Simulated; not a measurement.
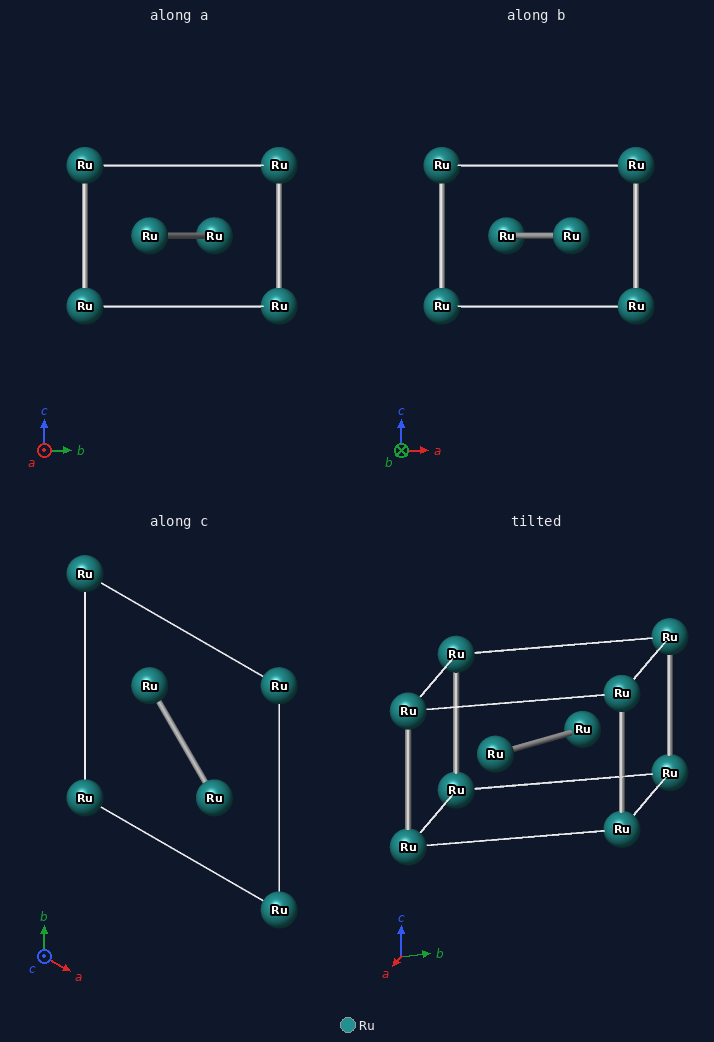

The figure gives a ball-and-stick picture of the atoms, viewed along the a axis, along the b axis, along the c axis and slightly off an axis. The frame is the conventional unit cell; atoms at its boundary are shown with their periodic copies.

Lattice parameters: a = 4.048 Å, b = 4.048 Å, c = 2.540 Å, α = 90.00°, β = 90.00°, γ = 120.00°. Put a along x and b in the xy plane.

> Reconstruct the structure as a POSCAR file.

```
Ru
1.0
     4.048    0.000    0.000
    -2.024    3.505    0.000
     0.000    0.000    2.540
Ru
3
Direct
  0.0000 0.0000 0.0000
  0.3333 0.6667 0.5000
  0.6667 0.3333 0.5000
```

It goes back to a structure type filled with this element by a generator (whether the element takes this form wasn't checked). Earlier steps of the study may have refined or changed the cell and positions. An electronic-structure calculation with the program was run on it.

At this level of theory the cell isn't at rest (compressed, at 56 GPa), so its distances can differ from those at equilibrium, the more so the softer the solid.

Cost: the PBEsol equation of state behind this (3 atoms in its input) took 2.4 s (wall time) on 2 threads of Arm Neoverse V1. The host was shared, so the time is rough. The program was a development build.
